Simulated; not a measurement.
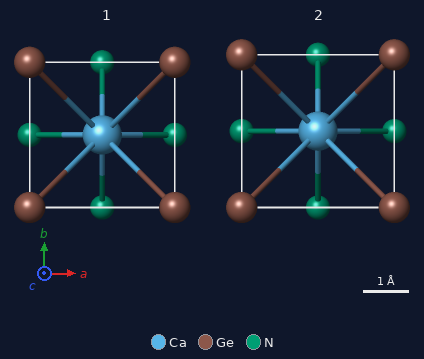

Two geometries of crystalline Ca2GeN2 (a generated structure, set up in P4/mmm) (coarse preliminary run), drawn at one scale. One is the start of a relaxation, the other its converged end. Style: ball-and-stick. Shown: the cell of the calculation, along the c axis.

Method: DFT PBE, scalar-relativistic, plane waves, PAW. Settings: plane-wave cutoff 420 eV; k-point mesh 6 × 6 × 2; occupations gaussian; smearing width 0.1 eV; no spin polarisation; cell and atoms relaxed; force threshold 0.04 eV/Å; at most 70 steps.

> Which one is relaxed?

Structure 1 is the relaxed one. The energy falls by 112 meV per atom in 4 accepted moves (5 points after the start). The largest force component goes from 1.5 to 0.0063 eV/Å. Pressure: −8.52 GPa at the start and −0.15 GPa at the end. The SCF was repeated once at an unchanged geometry on a basis and grid sized afresh for the cell, which shifted the energy by 1.5 meV per atom at most. The largest moves relative to the cell, 0.14 Å, are those of Ca atoms. Ge and N stay in place. The volume changes by −11.1 %, with a = b 3.439 → 3.270 Å (−4.9 %), c 8.327 → 8.191 Å (−1.6 %). Among the contacts that change: Ca–Ca 3.746 → 3.406 Å, Ca–N 2.543 → 2.361 Å, Ca–Ca 3.439 → 3.270 Å, Ca–Ge 3.341 → 3.327 Å. Among the angles between lasting bonds that change: Ca–N–Ca 85.1° → 87.7°, Ca–N–Ca 94.9° → 92.3°. The space group stays P4/mmm (No. 123). Cost: 23 s on 1 thread of AMD EPYC 7R43 64-Core Processor (Zen 3), with other jobs on the host, peak memory 0.42 GiB.

Limits of the set-up: the k-point mesh may be coarse for a cell with partly filled bands.
